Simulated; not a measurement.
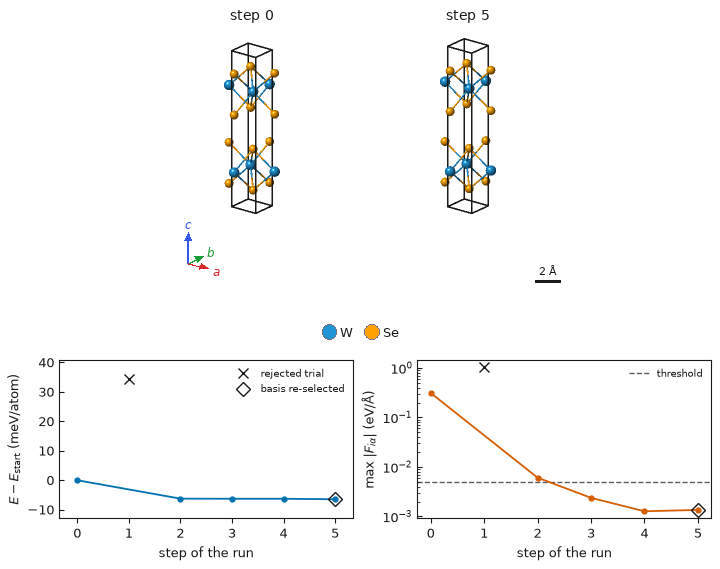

First and last geometry of a relaxation of crystalline WSe₂ (built on the 2H (MoS2) bulk type), with the history of the run. Style: ball-and-stick. Shown: the cell of the calculation, slightly off an axis.

Method: DFT, r2SCAN+rVV10, plane waves, PAW. Settings: plane-wave cutoff 500 eV; k-point mesh 12 × 12 × 2; occupations fermi dirac; smearing width 0.02 eV; no spin polarisation; cell and atoms relaxed; force threshold 0.005 eV/Å.

**What do the curves and the structures tell?**

It converged. Over 3 accepted moves (5 points after the start) the energy falls by 6.5 meV per atom. The largest force component goes from 0.31 to 0.0014 eV/Å. The pressure goes from 0.61 to 0.02 GPa. The line search rejected the trial step at point 1 of the run, counted from 0. The SCF was repeated once at an unchanged geometry on a basis and grid sized afresh for the cell, which shifted the energy by 0.2 meV per atom at most. The largest moves relative to the cell, 0.066 Å, are those of Se atoms. W stays in place. The drawn cell changes as follows: a = b 3.279 → 3.300 Å (+0.6 %), c 12.791 → 13.149 Å (+2.8 %); the volume changes by +4.1 %. The space group stays P6_3/mmc (No. 194). Cost: 81 s on 2 threads of AMD EPYC 7R13 Processor (Zen 3) (shared host), peak memory 1.1 GiB.
